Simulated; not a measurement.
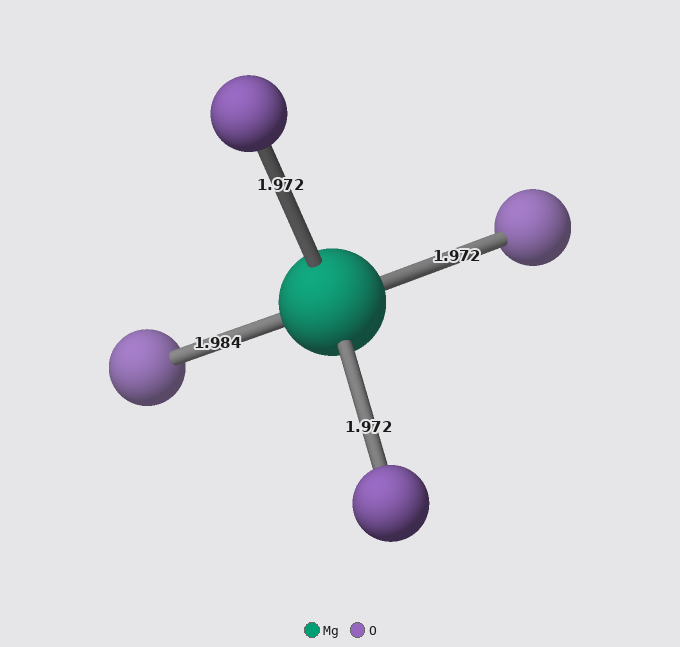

The surroundings of site Mg2 (at 0.333, 0.667, 0.165) in MgO in space group P6_3mc, with bond lengths in Å.

The cell is taken from the geometry relaxed with DFT r2SCAN, scalar-relativistic, plane waves, PAW; the starting structure was generated, so it need not be a known form of this composition.

```
CELL_PARAMETERS angstrom
3.23941 0.00000 0.00000
-1.61971 2.80541 0.00000
0.00000 0.00000 15.67786
ATOMIC_POSITIONS crystal
Mg 0.00000 0.00000 0.99995
O 0.00000 0.00000 0.12544
Mg 0.33333 0.66667 0.16535
O 0.33333 0.66667 0.29192
Mg 0.66667 0.33333 0.33290
O 0.66667 0.33333 0.45943
Mg 0.00000 0.00000 0.49995
O 0.00000 0.00000 0.62544
Mg 0.66667 0.33333 0.66535
O 0.66667 0.33333 0.79192
Mg 0.33333 0.66667 0.83290
O 0.33333 0.66667 0.95943
```

Bond valence s = exp((R0 − d)/b), R0 fitted to published crystal structures with b = 0.37 Å; R0 in Å: Mg2+–O 1.677.

Calculate the bond-valence sum of Mg2 from the bonds drawn.

Answer. 3 × 0.451 + 1 × 0.436 = 1.79 v.u., against a formal valence of 2: underbonded (bonds long for this ion) by 0.21.

And over the whole structure?

Answer.
| site | x, y, z | formal valence | bond-valence sum | difference |
| --- | --- | --- | --- | --- |
| Mg1 | 0.000, 0.000, 0.000 | +2 | 1.84 | -0.16 |
| O1 | 0.000, 0.000, 0.125 | −2 | 1.85 | -0.15 |
| Mg2 | 0.333, 0.667, 0.165 | +2 | 1.83 | -0.17 |
| O2 | 0.333, 0.667, 0.292 | −2 | 1.81 | -0.19 |
| Mg3 | 0.667, 0.333, 0.333 | +2 | 1.81 | -0.19 |
| O3 | 0.667, 0.333, 0.459 | −2 | 1.82 | -0.18 |

These sums include all anions within 5 Å. The global instability index (root mean square of the differences over all atoms) is 0.17 v.u.: moderate strain, common in real structures.

Time and hardware: a run of the r2SCAN cell relaxation behind this (12 atoms in its input) took 4 min of wall time on one thread of Arm Neoverse V1, with a peak memory of 0.68 GiB. The command was `dft run input.yaml --threads 1 --pin off --max-ram 2560MiB --backend cpu --events-out ev --progress --plain --runs-dir out`. The host was shared, and the program was a development build.
